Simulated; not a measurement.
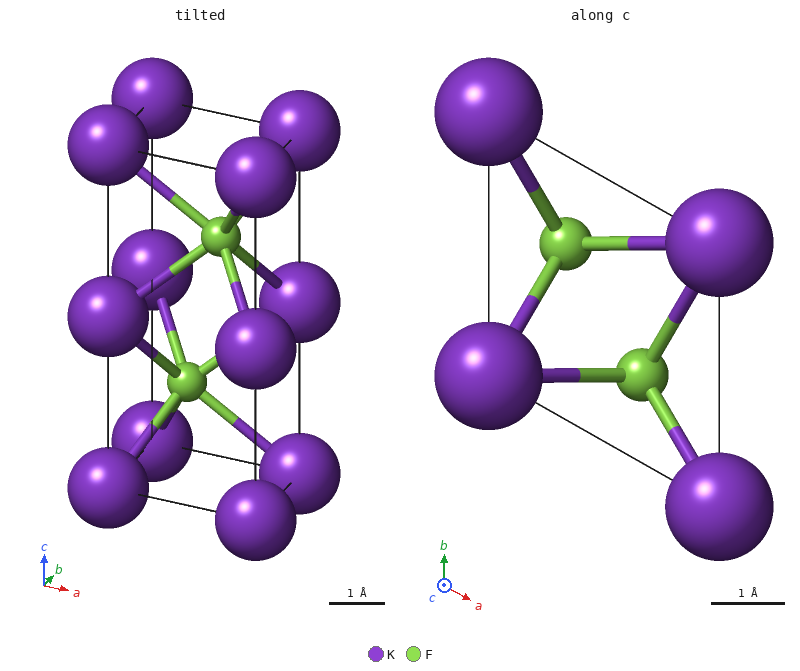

This ball-and-stick model is shown slightly off an axis and along the c axis. The unit cell is drawn as a box.

KF, a = 3.660 Å, b = 3.644 Å, c = 6.479 Å, α = 90.00°, β = 90.00°, γ = 119.56°. Strictly the space group is P2_1/m (No. 11, within 0.01 Å). It is a distorted form of a primitive hexagonal structure, space group P6_3/mmc (No. 194) within 0.25 Å: nickel arsenide (NiAs) type. The structure comes from a structure type filled with these elements by a generator (whether the compound takes this form wasn't checked). The cell was then strained or its atoms displaced on purpose. The program was used for an electronic-structure calculation on it.

This one geometry was computed with an electronic-structure code (DFT, plane waves, PAW) at three levels of theory: r2SCAN, HSE06 and PBE. It was relaxed with r2SCAN and then strained.

> Which level gives the highest pressure at this volume, and what does that say about its equilibrium volume?

Highest: PBE (2.0 GPa), which points to the largest equilibrium volume. Lowest, with the smallest volume: r2SCAN (0.0 GPa). Levels within 0.5 GPa of each other can't be told apart.

> How does the band gap change with the level of theory?

PBE: a gap of 6.20 eV, direct; r2SCAN: a gap of 6.86 eV, direct; HSE06: a gap of 8.20 eV, direct.

> Collect the results in a table.

| level | cutoff (eV) | k-mesh of the run's cell | gap (eV) | pressure (GPa) |
| --- | --- | --- | --- | --- |
| r2SCAN | 500 | 12×12×4 | 6.86 | 0.0 |
| HSE06 | 420 | 6×6×4 | 8.20 | 1.1 |
| PBE | 420 | 12×12×4 | 6.20 | 2.0 |

Gaps are taken on the k-mesh, the band path or extra points of each run.

Wall time of the runs with 4 atoms in the input: PBE single point, 9.6 s; r2SCAN single point, 19 s; HSE06 single point, 2.7 min. They ran on 4 threads (processor not recorded). Launch command: `dft run input.yaml --threads 4 --pin off --max-ram 3686MiB --backend cpu --events-out ev --progress --plain --runs-dir out`. The times give a sense of scale, and aren't a controlled comparison. The program was a development build.
